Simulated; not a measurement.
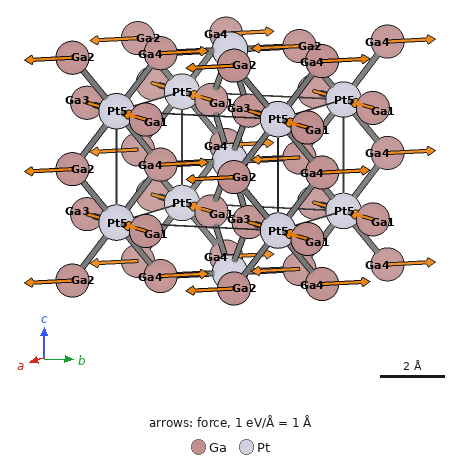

Starting geometry of crystalline Ga2Pt (built on the rutile_136 type) (coarse preliminary run) with the computed forces as orange arrows. A ball-and-stick model of the cell of the calculation, seen slightly off an axis.

Case: rutile type (P4_2/mnm, No. 136).

Level of theory: DFT PBE, scalar-relativistic, plane waves, PAW. Set-up: plane-wave cutoff 420 eV; k-point mesh 4 × 4 × 6; occupations gaussian; smearing width 0.1 eV; no spin polarisation; cell and atoms relaxed; force threshold 0.04 eV/Å; at most 70 steps.

> Is this structure relaxed? If not, where do the atoms go?

It isn't relaxed: the largest force vector, on Ga atoms, is 1.67 eV/Å. The atoms end up moving mostly along the starting forces (cosine between the two patterns 1.00). The largest moves relative to the cell, 0.15 Å, are those of Ga atoms. Pt stays in place. The drawn cell changes as follows: a = b 5.490 → 6.088 Å (+10.9 %), c 3.536 → 3.486 Å (−1.4 %); the volume changes by +21.2 %. Near-neighbour distances that change, for instance: Ga–Pt 2.323 → 2.522 Å, Ga–Pt 2.376 → 2.482 Å. Among the angles between lasting bonds that change: Pt–Ga–Pt 99.1° → 87.4°, Ga–Pt–Ga 80.9° → 92.6°, Ga–Pt–Ga 99.1° → 87.4°. The space group stays P4_2/mnm (No. 136). After 5 accepted moves (7 points after the start) the energy has fallen by 333 meV per atom. The largest force component goes from 1.2 to 0.00049 eV/Å. Pressure: 28.84 GPa at the start and 0.02 GPa at the end. At 2 points the geometry stayed and the basis and grid were re-selected for the new cell (energy shift of 4.0 meV per atom at most each time). Cost: 65 s on 1 thread of Arm Neoverse V2, on a shared host, peak memory 0.46 GiB.
